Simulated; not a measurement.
**Run report: Li, band-structure calculation**

- system: Li (1 atom in the cell)
- method: DFT PBE, scalar-relativistic, plane waves, PAW, no spin polarisation

The structure was made by a generator, so it may or may not be a known phase.

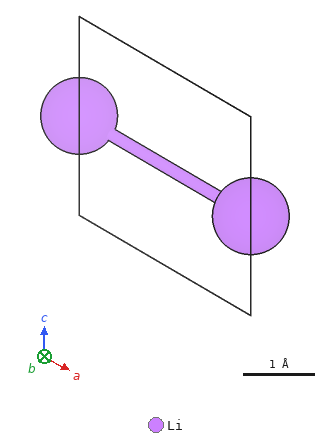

Fig. 1: The structure (ball-and-stick view of the cell of the calculation, along the b axis). Near neighbours in the crystal (not all of them lie inside the picture): Li has 8 Li at 2.98 Å.

**Key numbers**

| quantity | value |
| --- | --- |
| outcome | converged |
| space group (tolerance 0.01 Å) | I4/mmm (139) |
| electrons treated | 3 |
| free energy | −204.6881 eV |
| Fermi energy | 1.030 eV |
| gap on the k-point mesh | none (metallic) |
| pressure | −0.01 GPa |
| largest force (length of the vector) | under 0.001 eV/Å |
| hardware | 1 thread of Arm Neoverse V1, 24 GiB of memory available, shared host |
| wall time | 2.2 min |
| peak memory | 0.69 GiB |

**Input file**
```yaml
crystal:
  lattice:
    - [-1.7227693538, 1.7068202646, 1.7236276828]
    - [1.7227693538, -1.7068202646, 1.7236276828]
    - [1.7227693538, 1.7068202646, -1.7236276828]
  atoms:
    - { symbol: Li, position: [0.0, 0.5, 0.5] }
basis:
  ecutwfc: 420
kpoints:
  mp_grid: { grid: [24, 24, 24] }
  band_path:
    path:
      - [[0.0, 0.0, 0.0], [-0.5, -0.5, 0.5], [-0.49514818, -0.50485182, 0.50485182]]
      - [[0.49514818, -0.49514818, 0.49514818], [0.0, 0.0, 0.0], [-0.49975107, 0.49975107, 0.49975107]]
      - [[-0.50024893, -0.49975107, 0.50024893], [-0.5, -0.5, 0.5]]
      - [[0.0, 0.0, 0.0], [0.0, -0.5, 0.5], [-0.25, -0.25, 0.75], [-0.5, 0.0, 0.5], [0.0, 0.0, 0.0], [0.0, 0.0, 0.5], [-0.25, -0.25, 0.75]]
    npoints: 14
hamiltonian:
  xc: pbe
scf:
  occupations: { method: gaussian, width: 0.1 }
  n_extra_bands: 6
output:
  forces: true
  stress: true
  eigenvalues: true
  populations: true
  dos: { projected: true, de: 0.02, nscf_kmesh: { grid: [29, 29, 29] } }
  bader: true
  write_density: true
  write_potential: true
  elf: true
  volumetric_format: npy
```

Run as:
```bash
dft run input.yaml --threads 1 --pin off --max-ram 2560MiB --backend cpu --events-out ev --progress --plain --runs-dir out
```

**The program's output**
```
scf.n_extra_bands = 6 over 2 filled bands (N_el = 3.0): the run solves 8 bands
Engine: dft, aarch64-unknown-linux-gnu
Pseudopotentials: kind: paw
Pseudopotential: Li, paw, valence charge 3, recommended cutoff 420 eV (normal), Li.paw
Functional definition: PBE
  parameter kappa = 0.804
  parameter beta = 0.06672455060314922
  exchange = pbe_x(kappa = kappa, mu = beta*pi^2/3)
  correlation = pbe_c(beta = beta)
Crystal: 1 atoms, lattice volume = 20.273 Å³
Basis set: ecut = 420 eV, 381 PW (Γ), exchange–correlation on 40×40×40 points (8 copies of the dense FFT grid, shifted against one another)
Bands: 8, of which v1, the nominal top of the filled ones, is band 2 counted from 1 (1 counted from 0)
Symmetry: 8 space group operations
Space group: Immm (ITA 71), of the structure as read, at distance tolerance 2.7e-5 Å
k-points: 1963 of 13824
Non-local potential: Li, projectors of the file, l = 0: 3, l = 1: 2, l = 2: 1
PAW form: soft (Blöchl's): semilocal exchange-correlation on the pseudo side does not see the compensation charge
PAW one-centre angular grid: Li, 110 points (default); XC on 64 Gauss nodes
Initial density: superposition of atomic densities (neutral atoms: chi_scale 0, normalization atom), corrected by the library's trained network
Initial wavefunctions: pseudopotential atomic-orbital guess
Functional: x = pbe(κ = 0.804, μ = 0.2195149727645171), c = pbe(β = 0.06672455060314922)
SCF iter   1: F=—  HF=-204.688152 eV  |F-HF|=—  |Δ(HF+E_count)|=         —  Δρ=1.35e-4  dr2=2.76e-6  ethr=1.77e-3  ⟨swp⟩=4.1  Hψ=110243  notcnv=0  defer=359
preconditioner: auto → none  [metal: Δε(μ)=0.001 eV  Ē_g=13.745 eV  σ=0.100 eV  W_gap=0.00  n_scr=0 (ndim 8)  ℏωp=8.2 eV  f_vac=0.000  D(μ)=0.44/eV (n_scr^D=0)]
SCF iter   2: F=—  HF=-204.688139 eV  |F-HF|=—  |Δ(HF+E_count)|=   1.31e-5  Δρ=6.80e-5  dr2=6.98e-7  ethr=9.19e-8  ⟨swp⟩=2.0  Hψ=33773  notcnv=0  defer=617
iter 3 did not close the SCF: its close was put off for the readings that it lacked (scf_convergence_deferred on its scf_iter line)
SCF iter   3: F=-204.688139 eV  HF=-204.688139 eV  |F-HF|=8.99e-10  |Δ(HF+E_count)|=   1.52e-7  Δρ=5.12e-6  dr2=2.06e-9  ethr=2.33e-8  ⟨swp⟩=2.0  Hψ=15683  notcnv=0  defer=617
iter 4 did not close the SCF: its close was put off for the readings that it lacked (scf_convergence_deferred on its scf_iter line)
SCF iter   4: F=-204.688139 eV  HF=-204.688139 eV  |F-HF|=9.53e-11  |Δ(HF+E_count)|=   1.83e-9  Δρ=1.15e-6  dr2=1.70e-10  ethr=6.86e-11  ⟨swp⟩=2.0  Hψ=15689  notcnv=0  defer=617
iter 5 did not close the SCF: its close was put off for the readings that it lacked (scf_convergence_deferred on its scf_iter line)
SCF iter   5: F=-204.688139 eV  HF=-204.688139 eV  |F-HF|=1.65e-12  |Δ(HF+E_count)|=  5.64e-11  Δρ=1.91e-7  dr2=3.47e-12  ethr=5.68e-12  ⟨swp⟩=2.1  Hψ=15673  notcnv=0  defer=617
SCF iter   6: F=-204.688139 eV  HF=-204.688139 eV  |F-HF|=2.84e-14  |Δ(HF+E_count)|=  1.02e-12  Δρ=2.44e-9  dr2=8.12e-16  ethr=1.00e-12  ⟨swp⟩=5.0  Hψ=63742  notcnv=0
SCF 1 converged in 6 iterations: F = -204.688139 eV  dr2 = 8.12e-16
  greatest PAW one-centre occupation: 1.000 electrons in one spin orbital (limit 2), on the Li atom at site 0 (counted from 0), in its partial waves of l = 0
```

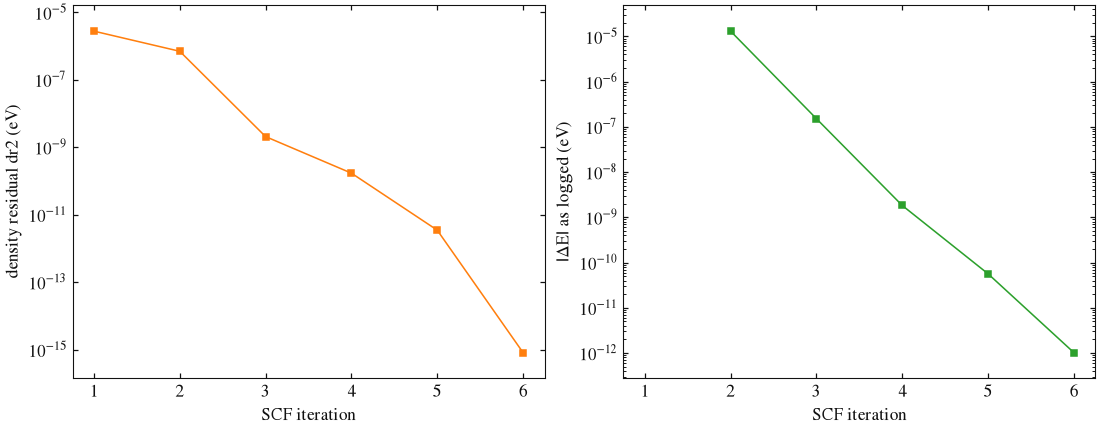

Fig. 2: Convergence of the self-consistent field: density residual dr2 and size of the energy change against the SCF iteration. The residual falls at every step.

```
NSCF: frozen V_eff on 158 k-points
NSCF: frozen V_eff on 3375 k-points
SCF converged after 6 iterations
Free energy (F): -204.688139 eV
Harris-Foulkes:  -204.688139 eV  (|F-HF|=2.84e-14)
Internal energy: -204.685947 eV  (E = F + TS)
E sigma→0 (E₀):  -204.687043 eV
Entropy (-TS):   -0.002191 eV (-2.191 meV/atom)
Fermi energy:    1.030464 eV
--- Per-component energies (eV) ---
  E_band       = -91.314859
  E_kinetic    = 21.200075
  E_local      = -132.165846  (includes V_loc(G=0)·N_el)
  E_nonlocal   = -33.243760
  E_hartree    = 39.243715
  E_xc         = -10.066803
  E_vxc        = -12.958587  (∫ρ·V_xc dr)
  E_paw        = -21.011217  (= ΣΔE_a)
  E_vpaw       = -12.634177  (= ΣTr[D̂ρ^β])
  E_aug_tail   = 0.000007  (compensation charges beyond the density's cutoff)
  E_ewald      = -68.642118
  E_smearing   = -0.002191  (= −TS)
  E_closure    = 0.000000  (closes the sum)
  Σ components = -204.688139   (vs F -204.688139, Δ=0.00e0)
--- Forces (eV/Å), atoms counted from 1 ---
  atom   1  Li     0.00000000    -0.00000000     0.00000000
  max |Σ_I F_I| component: 1.91e-30 eV/Å
--- Stress (GPa, compression-positive) ---
       -0.018252      -0.000000      -0.000000
       -0.000000       0.000728       0.000000
       -0.000000       0.000000      -0.019657
  P = ⅓ Tr σ = -0.0124 GPa (-0.124 kbar)
--- Band table (eV; the first three rows and the last of 1963) ---
  k-point 0: bands = ["-45.4922", "-2.5510", "15.6071", "15.6095", "15.6638", "20.2376", "20.4633", "20.4753"]
  k-point 1: bands = ["-45.4918", "-2.5180", "15.4210", "15.4265", "15.5784", "19.7754", "19.7892", "20.6207"]
  k-point 2: bands = ["-45.4909", "-2.4188", "14.7653", "14.9782", "15.3938", "18.7906", "18.9498", "20.4531"]
  k-point 1962: bands = ["-45.4597", "6.4687", "6.4797", "6.6862", "8.7296", "8.8625", "14.6049", "29.7490"]
--- Löwdin populations: 1 site ---
  site symbol       q [e]
     0     Li      2.9142
  spilling = 0.028588 (of n_electrons = 3.000000)
--- Bader charges: 1 site ---
  site symbol  charge [e]  shift [e] shared [e]
     0     Li      0.7910     0.0005     0.0000
  maxima off the nuclei: 6, with 0.7910 electrons
  on the straight line to a nucleus their density falls by 4.5e-2 of itself; PAW files or a low cutoff
  can make one that falls by little (a run on other files and one at a higher cutoff tell): if they did, read the shared
  charge, to which what the maxima have on the atom's side is counted
  estimated error of the sums over rays = 1.3e-3 e
```

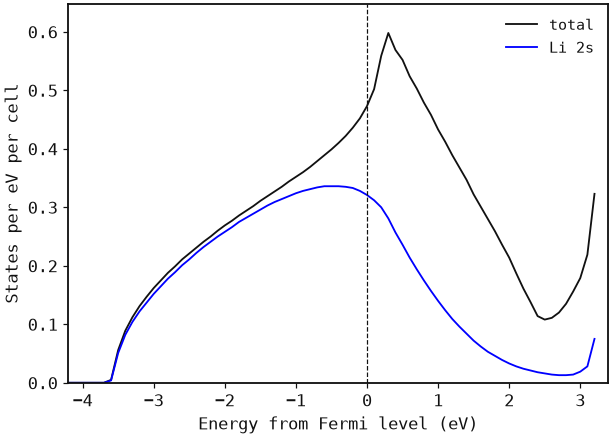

Fig. 3: Density of states (projected on Löwdin-orthogonalised atomic shells), with energies from the Fermi level. There are states at the Fermi level: a metal at this level of theory.

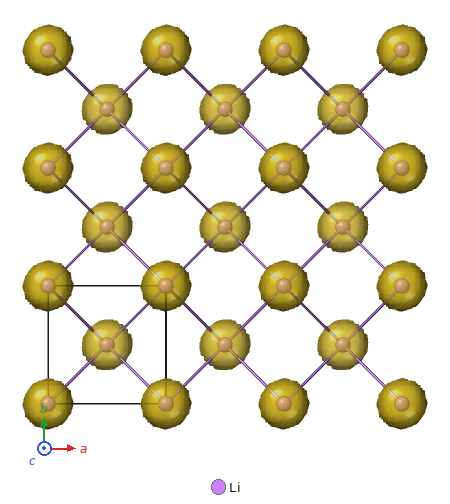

Fig. 4: Isosurface of the valence electron density at 0.1 e/Å³ (yellow), seen along the c axis. Sticks mark near contacts. The outline is the cell set on symmetry axes. At this value the density breaks into separate islands; it holds about 65 % of the electrons treated as valence (semicore included). It is pinched off along the Li–Li (2.98 Å) contacts. On the grid the lowest density along these lines, outside the cores, is 0.05 e/Å³ (Li–Li, 2.98 Å). The plotted fields are those of the smooth pseudo-waves, so they aren't physical inside the PAW spheres.

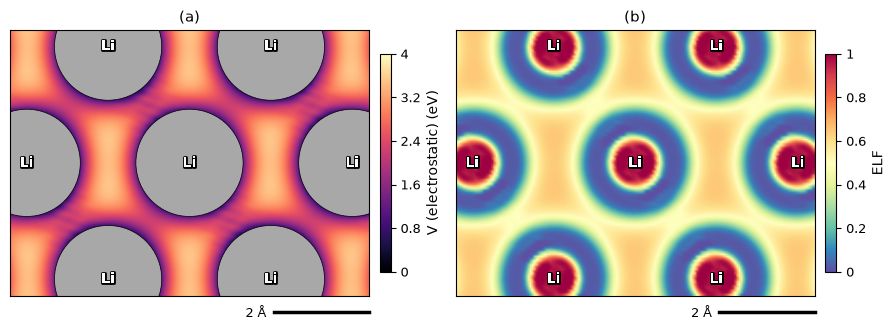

Fig. 5: (a) electrostatic potential (local pseudopotential plus Hartree) felt by an electron; (b) ELF on the (11̄0) plane of the conventional cell. Grey discs, where drawn, cover atomic cores. The plane passes through Li nuclei. The ELF has a maximum of about 0.65 in the space between the atoms. The strong features right at Li lie inside the PAW spheres (semicore, d or f shells) and say nothing about bonding. Outside the cores the potential energy rises away from the atoms and is highest about 1.8 Å from the nearest atoms; outside the discs it spans about 3 eV, and its zero is arbitrary.

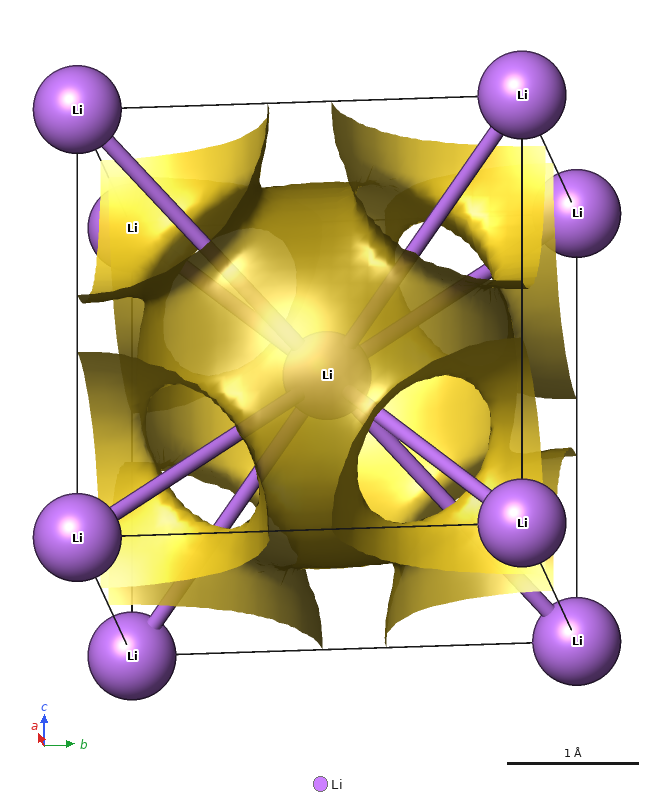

Fig. 6: Isosurface of the ELF at 0.6 (yellow), seen at an oblique angle. Core shells and regions of very low density are left out. Sticks mark near contacts. The outline is the cell set on symmetry axes. Along the contacts the grid gives the following. Li–Li (2.98 Å): the ELF is about 0.50 at the midpoint, which marks nearly free electrons, as in a simple metal.
